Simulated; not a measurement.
## C$_{18}$H: geometry relaxation (part 2 of 2)

C$_{18}$H (slab, 19 atoms in the cell); DFT PBE, scalar-relativistic, plane waves, PAW, spin-polarised; cutoff 420 eV, 2×2×1 k-mesh, Gaussian smearing of 0.05 eV, collinear spins. It belongs to a series of runs on one base structure; here: end point A relaxed.

Geometry of the input (Å; fractional positions):
```
7.3980  0.0000  0.0000
-3.6990  6.4069  0.0000
0.0000  0.0000  12.0000
C  0.0000  0.0000  0.0833
C  0.2222  0.1111  0.0833
C  0.0000  0.3333  0.0833
C  0.2222  0.4444  0.0833
C  -0.0000  0.6667  0.0833
C  0.2222  0.7778  0.0833
C  0.3333  0.0000  0.0833
C  0.5556  0.1111  0.0833
C  0.3333  0.3333  0.0833
C  0.5556  0.4444  0.0833
C  0.3333  0.6667  0.0833
C  0.5556  0.7778  0.0833
C  0.6667  0.0000  0.0833
C  0.8889  0.1111  0.0833
C  0.6667  0.3333  0.0833
C  0.8889  0.4444  0.0833
C  0.6667  0.6667  0.0833
C  0.8889  0.7778  0.0833
H  0.3317  0.3382  0.1750
```

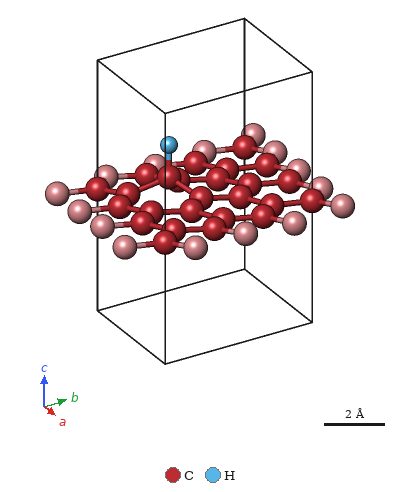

**Figure 1.** The geometry at step 4 of the log (ball-and-stick view of the cell of the calculation, with the vacuum cut short, seen slightly off an axis; neighbours outside the cell are drawn fainter).

```
Magnetization: 1.0000 μB (37.0000 up, 36.0000 down)
Absolute magnetization: 2.1647 μB (∫|ρ↑−ρ↓|, with the PAW one-centre terms)
Spin contamination: 0.2764 ħ² per cell (⟨S²⟩ above its minimum at these occupations)
Per-site moments (μB) at R_I (Å): [(-0.04134343746583917, 0.5802937230669768), (0.08831746763998694, 0.5802919255156093), (-0.04134181041541156, 0.5802848348265818), (0.08832344226431793, 0.5802848348265818), (-0.01913905340252667, 0.5857870803380153), (0.041520216334509995, 0.5857879782178284), (-0.04134321255395581, 0.5802919255156093), (0.08309483241222201, 0.5867791744771377), (-0.005850045310047862, 0.4648067678681031), (0.08831920071641756, 0.5802898082316729), (-0.041341818171431274, 0.580284956452004), (0.08309404905327733, 0.5867859581113963), (-0.026065137822332912, 0.5867791744771377), (0.08309416214533685, 0.5867842284872674), (-0.0413428245252691, 0.5802898082316729), (0.04152065052203897, 0.5857870803380153), (-0.041343045812119686, 0.5802917021459219), (0.04151892019063333, 0.5857909320646834), (0.03922074226017478, 0.4648067678681031)]
Free energy (F): -4531.157110 eV
Harris-Foulkes:  -4531.157110 eV  (|F-HF|=6.52e-10)
Internal energy: -4531.157106 eV  (E = F + TS)
E sigma→0 (E₀):  -4531.157108 eV
Entropy (-TS):   -0.000003 eV (-0.000 meV/atom)
[...]
Fermi energy:    -0.943669 eV
--- Per-component energies (eV) ---
  E_band       = -734.512537
  E_kinetic    = 1652.235882
  E_local      = -16602.892623  (includes V_loc(G=0)·N_el)
  E_nonlocal   = 492.704626
  E_hartree    = 7464.082625
  E_xc         = -873.151408
  E_vxc        = -1081.443112  (∫ρ·V_xc dr)
  E_paw        = -1788.823113  (= ΣΔE_a)
  E_vpaw       = -123.281501  (= ΣTr[D̂ρ^β])
  E_aug_tail   = -0.001176  (compensation charges beyond the density's cutoff)
  E_ewald      = 5124.688081
  E_smearing   = -0.000003  (= −TS)
  E_closure    = -0.000000  (closes the sum)
  Σ components = -4531.157110   (vs F -4531.157110, Δ=0.00e0)
--- Forces (eV/Å), atoms counted from 1 ---
  atom   1  C      0.00122219    -0.00253443     0.00027799
  atom   2  C      0.00002013     0.00135796     0.00293579
  atom   3  C     -0.00194674     0.00264210     0.00062283
  atom   4  C      0.00417942    -0.00246709     0.00414257
  atom   5  C     -0.00032561     0.00031738    -0.01247204
  atom   6  C      0.00140443     0.00088489     0.00354412
  atom   7  C     -0.00122388    -0.00269369     0.00054326
  atom   8  C      0.00105950    -0.00064651    -0.00232633
  atom   9  C     -0.00182896     0.00189060    -0.00826995
  atom  10  C     -0.00195614    -0.00121040     0.00330362
  atom  11  C     -0.00321316     0.00040084     0.00053838
  atom  12  C      0.00002403     0.00206568    -0.00214967
  atom  13  C      0.00024925    -0.00023155     0.00226822
  atom  14  C     -0.00158872    -0.00098108    -0.00221143
  atom  15  C      0.00178424     0.00248968     0.00059656
  atom  16  C     -0.00004854    -0.00177633     0.00355581
  atom  17  C      0.00286148     0.00025832     0.00024739
  atom  18  C     -0.00110102     0.00065429     0.00370414
  atom  19  H      0.00042946    -0.00042225     0.00115812
  max |Σ_I F_I| component: 9.39e-6 eV/Å
--- Relaxed structure (7 steps of the walk, 6 accepted, 0 SCFs on fresh bases) ---
  F+E_penalty+E_count = -4531.15710950 eV   max|allowed force component| = 1.247e-2 eV/Å
  atoms:
    - { symbol: C, position: [0.00046155106919058353, -0.00033149439314415964, 0.07920761486943226] }
    - { symbol: C, position: [0.21976302750046553, 0.10660940670999029, 0.084791433027762] }
    - { symbol: C, position: [0.0004588124047797404, 0.33471223873387196, 0.07919190457904793] }
    - { symbol: C, position: [0.21975750089749838, 0.4470783268929736, 0.08476795487844435] }
    - { symbol: C, position: [-8.254609575525373e-5, 0.6669185772723073, 0.07354643859299666] }
    - { symbol: C, position: [0.22156256650720504, 0.7777432226572268, 0.07447545503744883] }
    - { symbol: C, position: [0.332123574406991, -0.0003305869266231812, 0.07920484312930878] }
    - { symbol: C, position: [0.5555709106313864, 0.1112653251002451, 0.0817155062418217] }
    - { symbol: C, position: [0.33325012944182664, 0.33358623106024593, 0.11397954277799424] }
    - { symbol: C, position: [0.5602292223516583, 0.44707421273216963, 0.08478498735141748] }
    - { symbol: C, position: [0.3321235649415347, 0.6663771546948, 0.07919295028412707] }
    - { symbol: C, position: [0.5555694187097655, 0.7782228185718815, 0.08171381924325627] }
    - { symbol: C, position: [0.6665840370929137, 0.0002519208741190696, 0.08147332855886633] }
    - { symbol: C, position: [0.8886124846125653, 0.1112663500533084, 0.08171433289685197] }
    - { symbol: C, position: [0.6671672344328898, 0.3347123103690062, 0.0792006760680936] }
    - { symbol: C, position: [0.8890934784086961, 0.44527376878844527, 0.07447291777691889] }
    - { symbol: C, position: [0.6671683101292132, 0.6663751925786975, 0.07920448930267573] }
    - { symbol: C, position: [0.8890949024229884, 0.7777421697751654, 0.074481309120627] }
    - { symbol: H, position: [0.33323742013418667, 0.3336209544553133, 0.20787989626290876] }
```

Trajectory as extended XYZ (Å, eV, eV/Å), 7 frames, from step=1 to step=7
```
19
Lattice="7.3980 0.0000 0.0000 -3.6990 6.4069 0.0000 0.0000 0.0000 12.0000" Properties=species:S:1:pos:R:3:forces:R:3 step=1 energy=-4530.52678
C     0.0000    0.0000    1.0000    0.2124   0.0562   0.0134
C     1.2330    0.7119    1.0000    0.0033  -2.4934  -0.8418
C    -1.2330    2.1356    1.0000    0.1253   0.1157   0.0235
C     0.0000    2.8475    1.0000   -2.2526   1.2985  -0.9512
C    -2.4660    4.2712    1.0000    0.0027  -0.0026  -0.0088
C    -1.2330    4.9831    1.0000   -0.1693  -0.1077   0.0466
C     2.4660    0.0000    1.0000   -0.2055   0.0690   0.0139
C     3.6990    0.7119    1.0000    0.0088  -0.0007  -0.0588
C     1.2330    2.1356    1.0000    0.0584  -0.0565   0.9825
C     2.4660    2.8475    1.0000    2.1881   1.2574  -0.8747
C     0.0000    4.2712    1.0000   -0.0432  -0.1655   0.0226
C     1.2330    4.9831    1.0000   -0.0098   0.0134  -0.0643
C     4.9320    0.0000    1.0000    0.0003  -0.0003   0.0366
C     6.1650    0.7119    1.0000   -0.0172   0.0058  -0.0626
C     3.6990    2.1356    1.0000   -0.1549   0.1326   0.0170
C     4.9320    2.8475    1.0000    0.0063   0.2045   0.0468
C     2.4660    4.2712    1.0000    0.0576  -0.1991   0.0156
C     3.6990    4.9831    1.0000    0.1636  -0.0971   0.0467
H     1.2034    2.1666    2.1000    0.0257  -0.0302   1.5974
19
Lattice="7.3980 0.0000 0.0000 -3.6990 6.4069 0.0000 0.0000 0.0000 12.0000" Properties=species:S:1:pos:R:3:forces:R:3 step=2 energy=-4530.88381
C    -0.0007   -0.0058    0.9867    0.2059   0.0989  -0.0069
C     1.2329    0.6891    0.9943    0.0042  -1.0216  -0.4074
C    -1.2388    2.1379    0.9871    0.1877   0.1224  -0.0101
C    -0.0198    2.8590    0.9928   -0.9493   0.5455  -0.5115
C    -2.4661    4.2714    0.9834    0.0015  -0.0015   0.0139
C    -1.2360    4.9816    0.9840   -0.0420  -0.0273  -0.0339
C     2.4665   -0.0058    0.9870   -0.2047   0.1019  -0.0065
C     3.6987    0.7121    0.9871   -0.0103   0.0070  -0.0024
C     1.2335    2.1352    1.0954   -0.0224   0.0277   0.9674
C     2.4857    2.8590    0.9938    0.9044   0.5146  -0.4360
C    -0.0048    4.2753    0.9869   -0.0131  -0.2235  -0.0105
C     1.2329    4.9833    0.9863   -0.0029  -0.0124  -0.0011
C     4.9318    0.0002    0.9883    0.0011  -0.0010  -0.0073
C     6.1649    0.7121    0.9866    0.0088   0.0095  -0.0014
C     3.7044    2.1381    0.9871   -0.1906   0.1249  -0.0075
C     4.9319    2.8510    0.9841    0.0020   0.0514  -0.0330
C     2.4707    4.2750    0.9866    0.0170  -0.2268  -0.0083
C     3.7018    4.9816    0.9837    0.0395  -0.0235  -0.0365
H     1.2047    2.1645    2.2190    0.0633  -0.0663   0.5387
19
Lattice="7.3980 0.0000 0.0000 -3.6990 6.4069 0.0000 0.0000 0.0000 12.0000" Properties=species:S:1:pos:R:3:forces:R:3 step=3 energy=-4531.10517
C     0.0023   -0.0060    0.9650    0.2295   0.0689  -0.0743
C     1.2322    0.6749    1.0101    0.0072   0.0375  -0.2428
C    -1.2388    2.1428    0.9610    0.1902   0.1812  -0.0728
C    -0.0343    2.8677    1.0016    0.0810  -0.0497  -0.2383
C    -2.4669    4.2723    0.9312   -0.0026   0.0026  -0.0801
C    -1.2389    4.9813    0.9298    0.1005   0.0707  -0.0019
C     2.4620   -0.0060    0.9650   -0.2362   0.0616  -0.0707
C     3.6948    0.7148    0.9735    0.3874  -0.2262   0.0612
C     1.2328    2.1359    1.2836   -0.0934   0.0914   0.8382
C     2.4982    2.8674    1.0078   -0.0417  -0.0354  -0.2399
C    -0.0087    4.2734    0.9610   -0.0589  -0.2548  -0.0741
C     1.2320    4.9803    0.9726    0.0064   0.4429   0.0631
C     4.9311    0.0010    0.9644   -0.0018   0.0016   0.0700
C     6.1673    0.7149    0.9729   -0.3804  -0.2296   0.0627
C     3.7027    2.1428    0.9638   -0.1752   0.1776  -0.0696
C     4.9311    2.8544    0.9295   -0.0081  -0.1252  -0.0049
C     2.4728    4.2731    0.9639    0.0535  -0.2379  -0.0746
C     3.7029    4.9813    0.9306   -0.0976   0.0597   0.0050
H     1.2197    2.1483    2.4127    0.0400  -0.0368   0.1437
19
Lattice="7.3980 0.0000 0.0000 -3.6990 6.4069 0.0000 0.0000 0.0000 12.0000" Properties=species:S:1:pos:R:3:forces:R:3 step=4 energy=-4530.98856 accepted=F
C     0.0065   -0.0003    0.9332   -0.2056  -0.1313   0.0698
C     1.2312    0.6817    1.0016   -0.0015   0.7324   0.9175
C    -1.2323    2.1455    0.9288   -0.2416  -0.1306   0.0739
C    -0.0300    2.8657    0.9950    0.6637  -0.3827   0.9919
C    -2.4677    4.2730    0.8673    0.0004  -0.0007   0.0064
C    -1.2383    4.9829    0.8791    0.0466   0.0251  -0.1822
C     2.4562   -0.0003    0.9329    0.2068  -0.1246   0.0684
C     3.7015    0.7112    0.9813   -0.2818   0.1667  -0.0874
C     1.2298    2.1389    1.4789    0.0504  -0.0541  -2.1367
C     2.4921    2.8654    1.0001   -0.6414  -0.3680   0.9366
C    -0.0075    4.2670    0.9289   -0.0101   0.2755   0.0746
C     1.2315    4.9892    0.9808   -0.0100  -0.3180  -0.0936
C     4.9305    0.0016    0.9834   -0.0010   0.0012   0.0223
C     6.1596    0.7112    0.9810    0.2708   0.1719  -0.0923
C     3.6950    2.1454    0.9319    0.2179  -0.1212   0.0690
C     4.9302    2.8534    0.8783    0.0010  -0.0533  -0.1795
C     2.4702    4.2670    0.9323    0.0129   0.2525   0.0710
C     3.7010    4.9828    0.8813   -0.0448   0.0252  -0.1866
H     1.2350    2.1332    2.6040   -0.0326   0.0341  -0.3480
19
Lattice="7.3980 0.0000 0.0000 -3.6990 6.4069 0.0000 0.0000 0.0000 12.0000" Properties=species:S:1:pos:R:3:forces:R:3 step=5 energy=-4531.15583
C     0.0041   -0.0032    0.9510    0.0219   0.0097   0.0002
C     1.2317    0.6792    1.0197   -0.0020   0.1742  -0.0067
C    -1.2358    2.1441    0.9498    0.0206   0.0220   0.0015
C    -0.0313    2.8662    1.0183    0.1593  -0.0912  -0.0112
C    -2.4674    4.2727    0.8806    0.0003  -0.0004  -0.0189
C    -1.2378    4.9827    0.8917    0.0126   0.0053   0.0169
C     2.4591   -0.0032    0.9505   -0.0211   0.0088   0.0027
C     3.6989    0.7126    0.9808    0.0036  -0.0023  -0.0008
C     1.2316    2.1371    1.3665   -0.0150   0.0135   0.0680
C     2.4943    2.8660    1.0194   -0.1536  -0.0856  -0.0081
C    -0.0082    4.2705    0.9500   -0.0087  -0.0293   0.0008
C     1.2316    4.9860    0.9810    0.0004   0.0054   0.0003
C     4.9306    0.0015    0.9787    0.0000   0.0001  -0.0125
C     6.1624    0.7126    0.9810   -0.0041  -0.0030  -0.0001
C     3.6989    2.1441    0.9503   -0.0184   0.0160   0.0028
C     4.9305    2.8529    0.8915    0.0013  -0.0141   0.0174
C     2.4714    4.2703    0.9509    0.0042  -0.0255  -0.0004
C     3.7010    4.9827    0.8924   -0.0107   0.0057   0.0158
H     1.2287    2.1398    2.4960    0.0098  -0.0093  -0.0677
19
Lattice="7.3980 0.0000 0.0000 -3.6990 6.4069 0.0000 0.0000 0.0000 12.0000" Properties=species:S:1:pos:R:3:forces:R:3 step=6 energy=-4531.15697
C     0.0046   -0.0022    0.9510    0.0031  -0.0146  -0.0062
C     1.2315    0.6824    1.0166   -0.0003   0.0402   0.0259
C    -1.2347    2.1443    0.9506   -0.0110   0.0115  -0.0070
C    -0.0284    2.8646    1.0156    0.0412  -0.0237   0.0297
C    -2.4675    4.2728    0.8820   -0.0008   0.0008   0.0218
C    -1.2379    4.9828    0.8952    0.0150   0.0090  -0.0160
C     2.4584   -0.0022    0.9510   -0.0028  -0.0151  -0.0064
C     3.6985    0.7129    0.9800    0.0069  -0.0041   0.0060
C     1.2315    2.1372    1.3673   -0.0066   0.0065  -0.0294
C     2.4914    2.8646    1.0164   -0.0366  -0.0207   0.0269
C    -0.0078    4.2694    0.9506   -0.0153   0.0036  -0.0069
C     1.2315    4.9858    0.9800    0.0002   0.0100   0.0051
C     4.9305    0.0016    0.9769    0.0006  -0.0006   0.0062
C     6.1625    0.7129    0.9800   -0.0081  -0.0050   0.0053
C     3.6977    2.1443    0.9509    0.0116   0.0104  -0.0064
C     4.9305    2.8530    0.8952   -0.0002  -0.0179  -0.0164
C     2.4708    4.2694    0.9509    0.0144   0.0042  -0.0063
C     3.7009    4.9828    0.8953   -0.0139   0.0081  -0.0155
H     1.2304    2.1382    2.4944    0.0028  -0.0026  -0.0104
19
Lattice="7.3980 0.0000 0.0000 -3.6990 6.4069 0.0000 0.0000 0.0000 12.0000" Properties=species:S:1:pos:R:3:forces:R:3 step=7 energy=-4531.15711
C     0.0046   -0.0021    0.9505    0.0012  -0.0025   0.0003
C     1.2315    0.6830    1.0175    0.0000   0.0014   0.0029
C    -1.2347    2.1445    0.9503   -0.0019   0.0026   0.0006
C    -0.0280    2.8644    1.0172    0.0042  -0.0025   0.0041
C    -2.4675    4.2729    0.8826   -0.0003   0.0003  -0.0125
C    -1.2378    4.9829    0.8937    0.0014   0.0009   0.0035
C     2.4583   -0.0021    0.9505   -0.0012  -0.0027   0.0005
C     3.6985    0.7129    0.9806    0.0011  -0.0006  -0.0023
C     1.2314    2.1372    1.3678   -0.0018   0.0019  -0.0083
C     2.4908    2.8643    1.0174   -0.0020  -0.0012   0.0033
C    -0.0079    4.2694    0.9503   -0.0032   0.0004   0.0005
C     1.2315    4.9860    0.9806    0.0000   0.0021  -0.0022
C     4.9305    0.0016    0.9777    0.0002  -0.0002   0.0023
C     6.1624    0.7129    0.9806   -0.0016  -0.0010  -0.0022
C     3.6976    2.1445    0.9504    0.0018   0.0025   0.0006
C     4.9304    2.8528    0.8937    0.0000  -0.0018   0.0036
C     2.4708    4.2694    0.9505    0.0029   0.0003   0.0002
C     3.7007    4.9829    0.8938   -0.0011   0.0007   0.0037
H     1.2312    2.1375    2.4946    0.0004  -0.0004   0.0012
```

Key numbers

```json
{"quantity": "outcome", "value": "converged"}
{"quantity": "electrons treated", "value": "73"}
{"quantity": "free energy", "value": "−4531.1571 eV"}
{"quantity": "Fermi energy", "value": "−0.944 eV"}
{"quantity": "net moment of the cell", "value": "1.00 μB"}
{"quantity": "integrated absolute moment", "value": "2.16 μB"}
{"quantity": "final volume", "value": "568.78 Å³"}
{"quantity": "largest force (length of the vector) at the end", "value": "0.012 eV/Å"}
{"quantity": "wall time", "value": "65 s (CPU time 2.1 min)"}
{"quantity": "peak memory", "value": "0.89 GiB"}
```

Notes

Warnings of the run: starting moments were lost or changed. The k-point mesh may be coarse for a cell of this size, so the results may not be converged.

Hardware: 2 threads of Arm Neoverse V1. The host was shared, and the program was a development build.
